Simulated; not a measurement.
## Run report: AlGa₃As₄, geometry relaxation (part 2 of 2)

AlGa₃As₄ (8 atoms in the cell); DFT, r2SCAN, plane waves, PAW, no spin polarisation; cutoff 500 eV, 6×4×4 k-mesh, Fermi–Dirac smearing of 0.02 eV. The structure was built on a prototype by a generator; it need not be a known phase. The geometry comes from this level: PBE.

Geometry of the input (Å; fractional positions):
```
4.0635  0.0000  0.0000
0.0000  8.1217  0.0000
0.0000  0.0000  5.7329
Al 0.0000  0.0000  0.0007
As 0.5000  0.0000  0.2485
Ga 0.5000  0.2500  0.5001
As 0.0000  0.2493  0.7507
Ga 0.0000  0.5000  -0.0005
As 0.5000  0.5000  0.2498
Ga 0.5000  0.7500  0.5001
As 0.0000  0.7507  0.7507
```

Output, continued:
```
  k-point 0: bands = ["-28.2677", "-28.2669", "-28.2662", "-28.2559", "-28.2545", "-28.1909", "-28.1904", "-28.1899", "-28.1899", "-28.1687", "-28.1681", "-28.1659", "-28.1649", "-28.1645", "-28.1642", "-28.1097", "-28.1070", "-28.0835", "-28.0835", "-28.0748", "-7.8211", "-7.7748", "-7.7691", "-7.7123", "-7.7099", "-7.7039", "-7.6983", "-7.6809", "-7.6733", "-7.6564", "-7.6401", "-7.6401", "-7.6334", "-7.6292", "-7.6209", "-5.5490", "-3.9705", "-3.8604", "-3.0832", "0.7460", "1.7412", "2.2096", "4.0996", "4.1100", "4.7617", "4.7711", "6.1890", "6.2301", "7.3797", "7.3872", "7.3882", "8.6977", "9.1794", "9.5328", "10.5739", "10.8211", "11.5939", "11.5970", "11.6011", "13.4867", "13.5200", "13.5237"]
  k-point 1: bands = ["-28.2677", "-28.2669", "-28.2662", "-28.2559", "-28.2545", "-28.1909", "-28.1904", "-28.1899", "-28.1899", "-28.1687", "-28.1681", "-28.1659", "-28.1649", "-28.1645", "-28.1642", "-28.1097", "-28.1070", "-28.0835", "-28.0835", "-28.0747", "-7.8140", "-7.7800", "-7.7686", "-7.7145", "-7.7080", "-7.7073", "-7.6995", "-7.6867", "-7.6799", "-7.6541", "-7.6385", "-7.6382", "-7.6324", "-7.6299", "-7.6207", "-5.3068", "-3.9155", "-3.8294", "-3.6369", "1.1571", "1.3079", "1.8597", "5.0162", "5.0212", "5.1455", "5.1522", "5.6998", "6.2170", "6.2740", "6.7675", "6.7716", "9.2173", "9.9046", "9.9291", "10.1217", "10.7358", "10.9981", "12.3317", "12.3768", "12.5182", "12.5753", "12.7784"]
  k-point 2: bands = ["-28.2677", "-28.2669", "-28.2662", "-28.2559", "-28.2545", "-28.1909", "-28.1904", "-28.1899", "-28.1899", "-28.1688", "-28.1681", "-28.1659", "-28.1649", "-28.1645", "-28.1642", "-28.1097", "-28.1070", "-28.0835", "-28.0835", "-28.0747", "-7.8013", "-7.7906", "-7.7681", "-7.7250", "-7.7010", "-7.7008", "-7.7003", "-7.6961", "-7.6896", "-7.6516", "-7.6372", "-7.6366", "-7.6315", "-7.6311", "-7.6205", "-4.6917", "-4.5538", "-3.8572", "-3.7298", "0.7470", "1.0230", "3.3066", "3.7683", "5.6761", "5.6928", "5.8014", "5.8083", "6.2754", "6.2839", "6.3197", "6.3314", "8.7961", "9.1609", "9.7223", "10.0596", "11.1761", "11.2475", "12.3036", "12.3492", "12.4724", "12.4973", "14.3586"]
  k-point 35: bands = ["-28.2677", "-28.2667", "-28.2658", "-28.2554", "-28.2548", "-28.1904", "-28.1903", "-28.1896", "-28.1894", "-28.1680", "-28.1679", "-28.1653", "-28.1653", "-28.1647", "-28.1647", "-28.1097", "-28.1066", "-28.0840", "-28.0838", "-28.0734", "-7.8131", "-7.7988", "-7.7821", "-7.7478", "-7.6916", "-7.6911", "-7.6882", "-7.6877", "-7.6805", "-7.6460", "-7.6437", "-7.6384", "-7.6359", "-7.6305", "-7.6220", "-3.5539", "-3.4963", "-3.4603", "-3.3741", "0.8995", "0.9048", "0.9085", "1.6877", "4.2013", "4.2024", "4.2336", "4.4087", "5.4768", "5.4924", "5.5471", "5.5623", "10.7087", "10.8626", "10.8884", "11.4548", "11.8297", "11.9130", "12.0031", "12.0611", "14.2159", "14.2563", "14.2634"]
--- Relaxed structure (3 steps of the walk, 3 accepted, 1 SCFs on fresh bases) ---
  F+E_penalty+E_count = -31373.48225973 eV   max|allowed force component| = 2.932e-3 eV/Å   (the final SCF, on the basis selected at the relaxed cell)
  cell:  # Å, volume = 182.3000 Å³
    - [4.012582366525488, 0.0, 0.0]
    - [0.0, 8.020749912845442, 0.0]
    - [0.0, 0.0, 5.664320478525927]
  atoms:
    - { symbol: Al, position: [0.0, 0.0, 0.0009493479691924699] }
    - { symbol: As, position: [0.5, 0.0, 0.24994436534009878] }
    - { symbol: Ga, position: [0.5, 0.25054251616174034, 0.5000422019953847] }
    - { symbol: As, position: [0.0, 0.2498761076631393, 0.7502315702302444] }
    - { symbol: Ga, position: [0.0, 0.5, -0.0006974921874437195] }
    - { symbol: As, position: [0.5, 0.5, 0.2492562344268946] }
    - { symbol: Ga, position: [0.5, 0.7494574838382596, 0.5000422019953847] }
    - { symbol: As, position: [0.0, 0.7501238923368608, 0.7502315702302444] }
```

File rho_z.tsv:
```
# z_ang	rho[e/angstrom^3]
# format = dft-planar-average/11
# lattice	4.012582367	0.000000000	0.000000000
# lattice	0.000000000	8.020749913	0.000000000
# lattice	0.000000000	0.000000000	5.664320479
# sites	8
# site	13	0.000000000	0.000000000	0.005377411
# site	33	2.006291183	0.000000000	1.415764987
# site	31	2.006291183	2.009538865	2.832399285
# site	33	0.000000000	2.004193769	4.249552047
# site	31	0.000000000	4.010374956	-0.003950819
# site	33	2.006291183	4.010374956	1.411867193
# site	31	2.006291183	6.011211048	2.832399285
# site	33	0.000000000	6.016556144	4.249552047
0.000000	6.302251e-1
0.125874	5.546240e-1
0.251748	4.050105e-1
0.377621	2.865114e-1
0.503495	2.335715e-1
0.629369	2.287249e-1
0.755243	2.599606e-1
0.881117	3.411973e-1
1.006990	4.991505e-1
1.132864	7.346436e-1
1.258738	9.811110e-1
1.384612	1.118961e0
1.510485	1.065953e0
1.636359	8.551833e-1
1.762233	6.029904e-1
1.888107	4.086502e-1
2.013981	3.007814e-1
2.139854	2.610940e-1
2.265728	2.726148e-1
2.391602	3.519845e-1
2.517476	5.447455e-1
2.643350	8.466171e-1
2.769223	1.102479e0
2.895097	1.103095e0
3.020971	8.479301e-1
3.146845	5.458977e-1
3.272718	3.527007e-1
3.398592	2.730744e-1
3.524466	2.615548e-1
3.650340	3.015011e-1
3.776214	4.098914e-1
3.902087	6.048105e-1
4.027961	8.571114e-1
4.153835	1.067063e0
4.279709	1.118571e0
4.405583	9.794543e-1
4.531456	7.326577e-1
4.657330	4.976910e-1
4.783204	3.405824e-1
4.909078	2.601696e-1
5.034952	2.299005e-1
5.160825	2.366100e-1
5.286699	2.930366e-1
5.412573	4.150411e-1
5.538447	5.631432e-1
```

File v_z.tsv:
```
# z_ang	v_es[eV]	v_tot[eV]
# format = dft-planar-average/11
# xc	r2scan
# density_cutoff_ev	2000
# datasets	Al=:simpson_from_first_knot:soft:shift=0	As=:simpson_from_first_knot:soft:shift=0	Ga=:simpson_from_first_knot:soft:shift=0
# lattice	4.012582367	0.000000000	0.000000000
# lattice	0.000000000	8.020749913	0.000000000
# lattice	0.000000000	0.000000000	5.664320479
# sites	8
# site	13	0.000000000	0.000000000	0.005377411
# site	33	2.006291183	0.000000000	1.415764987
# site	31	2.006291183	2.009538865	2.832399285
# site	33	0.000000000	2.004193769	4.249552047
# site	31	0.000000000	4.010374956	-0.003950819
# site	33	2.006291183	4.010374956	1.411867193
# site	31	2.006291183	6.011211048	2.832399285
# site	33	0.000000000	6.016556144	4.249552047
0.000000	5.684280e0	-3.485187e0
0.125874	5.673762e0	-3.491623e0
0.251748	5.642251e0	-3.525569e0
0.377621	5.557870e0	-3.608562e0
0.503495	5.364123e0	-3.854223e0
0.629369	5.180117e0	-4.195844e0
0.755243	5.239467e0	-4.314142e0
0.881117	5.616037e0	-4.082410e0
1.006990	6.171693e0	-3.657714e0
1.132864	6.741535e0	-3.178195e0
1.258738	7.204056e0	-2.757685e0
1.384612	7.437109e0	-2.558215e0
1.510485	7.374933e0	-2.610722e0
1.636359	7.040945e0	-2.911204e0
1.762233	6.540799e0	-3.371263e0
1.888107	5.989023e0	-3.834770e0
2.013981	5.502192e0	-4.243189e0
2.139854	5.256309e0	-4.412068e0
2.265728	5.286908e0	-4.268683e0
2.391602	5.403425e0	-4.091060e0
2.517476	5.419814e0	-4.063889e0
2.643350	5.369526e0	-4.100616e0
2.769223	5.337443e0	-4.147530e0
2.895097	5.336658e0	-4.149147e0
3.020971	5.367142e0	-4.104853e0
3.146845	5.415438e0	-4.071515e0
3.272718	5.396246e0	-4.102115e0
3.398592	5.277596e0	-4.282303e0
3.524466	5.247371e0	-4.425126e0
3.650340	5.496081e0	-4.252626e0
3.776214	5.986883e0	-3.839631e0
3.902087	6.541973e0	-3.371580e0
4.027961	7.043953e0	-2.909148e0
4.153835	7.378649e0	-2.606962e0
4.279709	7.441096e0	-2.553426e0
4.405583	7.208544e0	-2.751144e0
4.531456	6.747658e0	-3.170849e0
4.657330	6.180687e0	-3.647628e0
4.783204	5.627971e0	-4.070304e0
4.909078	5.253903e0	-4.301916e0
5.034952	5.193599e0	-4.181514e0
5.160825	5.372201e0	-3.845723e0
5.286699	5.559741e0	-3.606537e0
5.412573	5.641258e0	-3.523913e0
5.538447	5.672901e0	-3.492247e0
```

Trajectory as extended XYZ (Å, eV, eV/Å), 4 frames, from step=1 to step=4:
```
8
Lattice="4.0635 0.0000 0.0000 0.0000 8.1217 0.0000 0.0000 0.0000 5.7329" Properties=species:S:1:pos:R:3:forces:R:3 step=1 energy=-31373.42570 pressure_GPa=-2.51
Al    0.0000    0.0000    0.0043    0.0000   0.0000   0.0081
As    2.0317    0.0000    1.4245    0.0000   0.0000   0.0580
Ga    2.0317    2.0307    2.8668    0.0000   0.0060   0.0000
As    0.0000    2.0245    4.3036    0.0000   0.0447  -0.0302
Ga    0.0000    4.0608   -0.0028    0.0000   0.0000  -0.0048
As    2.0317    4.0608    1.4320    0.0000   0.0000  -0.0010
Ga    2.0317    6.0910    2.8668    0.0000  -0.0060   0.0000
As    0.0000    6.0972    4.3036    0.0000  -0.0447  -0.0302
8
Lattice="4.0132 0.0000 0.0000 0.0000 8.0196 0.0000 0.0000 0.0000 5.6639" Properties=species:S:1:pos:R:3:forces:R:3 step=2 energy=-31373.48349 pressure_GPa=0.00
Al    0.0000    0.0000    0.0060    0.0000   0.0000   0.0015
As    2.0066    0.0000    1.4168    0.0000   0.0000  -0.0096
Ga    2.0066    2.0094    2.8324    0.0000   0.0013  -0.0011
As    0.0000    2.0032    4.2484    0.0000   0.0049   0.0076
Ga    0.0000    4.0098   -0.0042    0.0000   0.0000  -0.0044
As    2.0066    4.0098    1.4114    0.0000   0.0000  -0.0006
Ga    2.0066    6.0102    2.8324    0.0000  -0.0013  -0.0011
As    0.0000    6.0164    4.2484    0.0000  -0.0049   0.0076
8
Lattice="4.0126 0.0000 0.0000 0.0000 8.0207 0.0000 0.0000 0.0000 5.6643" Properties=species:S:1:pos:R:3:forces:R:3 step=3 energy=-31373.48350 pressure_GPa=0.00
Al    0.0000    0.0000    0.0054    0.0000   0.0000   0.0006
As    2.0063    0.0000    1.4158    0.0000   0.0000   0.0029
Ga    2.0063    2.0095    2.8324    0.0000   0.0002   0.0006
As    0.0000    2.0042    4.2496    0.0000  -0.0020  -0.0024
Ga    0.0000    4.0104   -0.0040    0.0000   0.0000   0.0008
As    2.0063    4.0104    1.4119    0.0000   0.0000  -0.0007
Ga    2.0063    6.0112    2.8324    0.0000  -0.0002   0.0006
As    0.0000    6.0166    4.2496    0.0000   0.0020  -0.0024
8
Lattice="4.0126 0.0000 0.0000 0.0000 8.0207 0.0000 0.0000 0.0000 5.6643" Properties=species:S:1:pos:R:3:forces:R:3 step=4 energy=-31373.48226 pressure_GPa=-0.00
Al    0.0000    0.0000    0.0054    0.0000   0.0000   0.0006
As    2.0063    0.0000    1.4158    0.0000   0.0000   0.0029
Ga    2.0063    2.0095    2.8324    0.0000   0.0002   0.0006
As    0.0000    2.0042    4.2496    0.0000  -0.0020  -0.0024
Ga    0.0000    4.0104   -0.0040    0.0000   0.0000   0.0008
As    2.0063    4.0104    1.4119    0.0000   0.0000  -0.0007
Ga    2.0063    6.0112    2.8324    0.0000  -0.0002   0.0006
As    0.0000    6.0166    4.2496    0.0000   0.0020  -0.0024
```

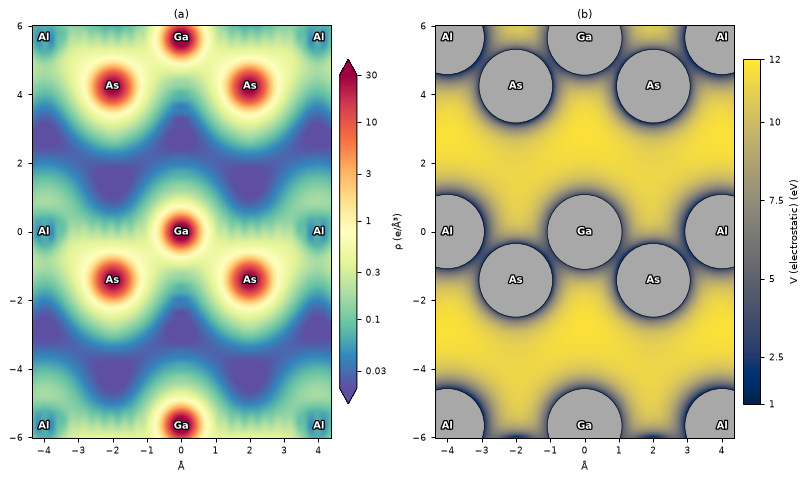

Figure 1. (a) valence pseudo-density; (b) electrostatic potential (local pseudopotential plus Hartree) felt by an electron on the (100) plane of the conventional cell. Grey discs, where drawn, cover atomic cores. Al–As (2.46 Å): ρ is about 0.49 e/Å³ halfway. Ga–As (2.45 Å): ρ at the midpoint is about 0.5 e/Å³. Away from the nuclei the density in this plane falls to 0.01 e/Å³ at its lowest. Outside the cores the potential energy rises away from the atoms and is highest about 2.4 Å from the nearest atoms; outside the discs it spans about 10 eV, and its zero is arbitrary. The plotted fields are those of the smooth pseudo-waves, so they aren't physical inside the PAW spheres.

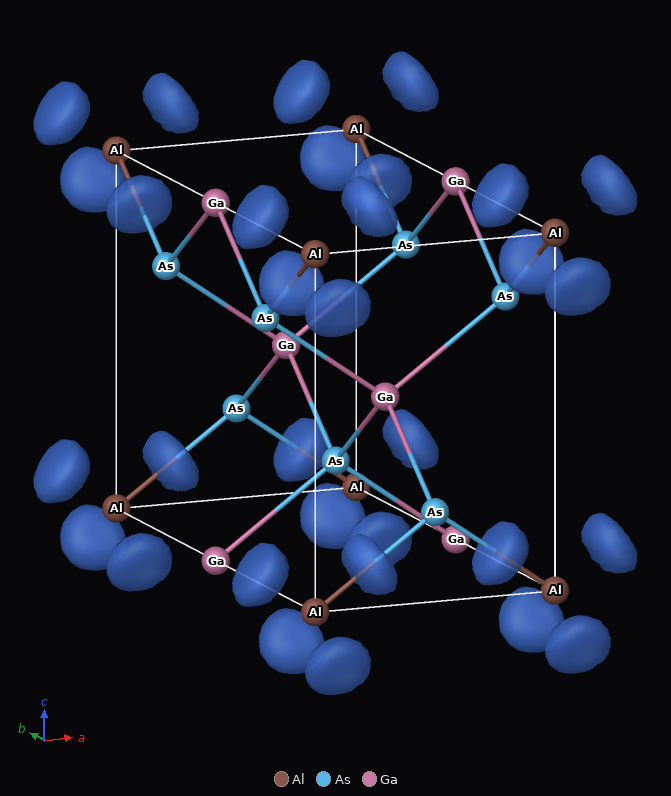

Figure 2. Isosurface of the ELF at 0.85 (blue), seen slightly off an axis. Core shells and regions of very low density are left out. Sticks mark near contacts. The outline is the cell set on symmetry axes. Values along some short contacts: Al–As (2.45 Å): the ELF peaks at about 0.95 between the atoms, which marks a covalent bond.

Key numbers:

```tsv
quantity	value
outcome	converged
space group (tolerance 0.01 Å)	Pmm2 (25)
electrons treated	102
free energy	−31373.4823 eV
Fermi energy	8.053 eV
gap on the k-point mesh	1.31 eV
pressure	0.00 GPa
final volume	182.30 Å³
largest force (length of the vector) at the end	0.003 eV/Å
final cell	a = 4.013 Å, b = 8.021 Å, c = 5.664 Å, α = 90.00°, β = 90.00°, γ = 90.00°
wall time	2.1 min (CPU time 7.7 min)
peak memory	1.1 GiB
```

Hardware used: 4 threads of Intel Xeon at 2.5 GHz (Skylake/Cascade Lake). The host was shared, and the program was a development build.
